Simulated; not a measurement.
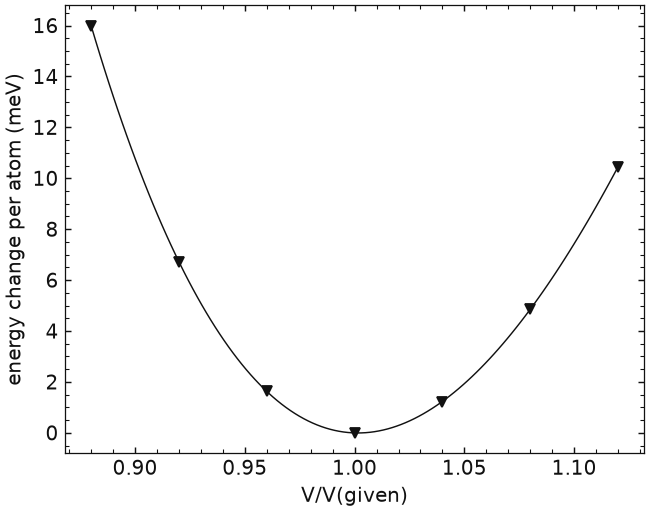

The plot gives the computed energy change per atom against V/V(given).

Calculation: plane-wave DFT, scalar-relativistic PAW made under PBE with cores redone for the functional, no dispersion; the given relaxed cell is scaled uniformly, energy at zero smearing counts from the unscaled cell, pressure at the given Fermi-Dirac smearing is positive in compression. Level: PBEsol, no spin polarisation.

**For which of these solids was it computed?**
A. Si, P6_3/mmc (No. 194), 14.0 Å³/atom
B. Na, P6_3/mmc (No. 194), 36.4 Å³/atom
C. Ir, Fd-3m (No. 227), 20.9 Å³/atom

B, Na: energy change per atom from 0.00 meV to 15.99 meV, V0 36.41 Å³/atom, B0 7.83 GPa. The others give: Si, energy change per atom from 0.00 meV to 71.24 meV, V0 14.01 Å³/atom, B0 93.6 GPa; Ir, energy change per atom from 0 meV to 242 meV, V0 20.85 Å³/atom, B0 207 GPa.

Run times: 21 timed runs behind this (PBEsol equation of state; inputs of 2 to 4 atoms) took 0.89 to 5.9 s of wall time each (median 2.1 s), on 2 threads of Arm Neoverse N1 (where recorded). Some hosts were shared with other jobs. The program was a development build.
